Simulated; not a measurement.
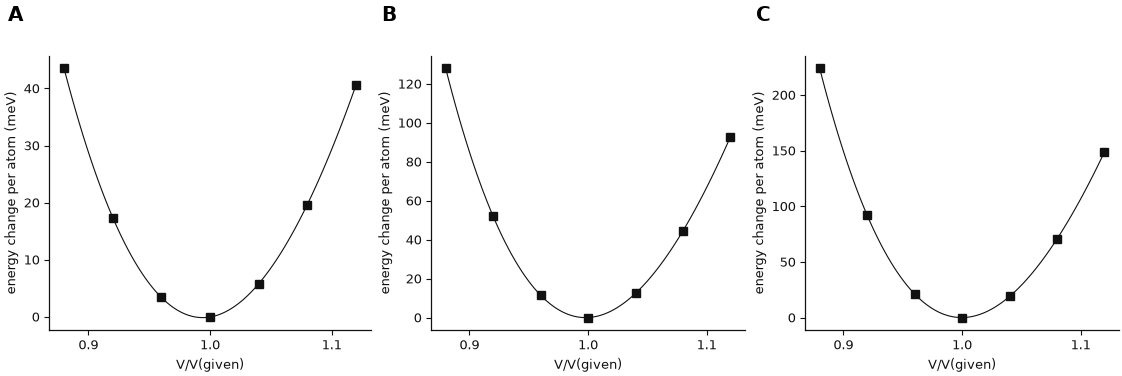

Each panel shows the energy change per atom against V/V(given) for one of these solids: La, P6_3/mmc (No. 194), 37.3 Å³/atom; Re, Fd-3m (No. 227), 22.6 Å³/atom; V, P6/mmm (No. 191), 13.7 Å³/atom.

Computed with an electronic-structure code: plane-wave DFT, scalar-relativistic PAW made under PBE with cores redone for the functional, no dispersion; the given relaxed cell is scaled uniformly, energy at zero smearing counts from the unscaled cell, pressure at the given Fermi-Dirac smearing is positive in compression. Level: PBE, no spin polarisation.

**Which panel belongs to which solid?**

A is La (energy change per atom from 0.00 meV to 43.52 meV, V0 37.1 Å³/atom, B0 25.2 GPa); B is V (energy change per atom from 0 meV to 128 meV, V0 13.65 Å³/atom, B0 176 GPa); C is Re (energy change per atom from 0 meV to 224 meV, V0 22.56 Å³/atom, B0 178 GPa).

Cost: 21 timed runs behind this (PBE equation of state; inputs of 2 to 4 atoms) took 8.4 to 38 s of wall time each (median 12 s), on one thread (processor not recorded). The program was a development build.
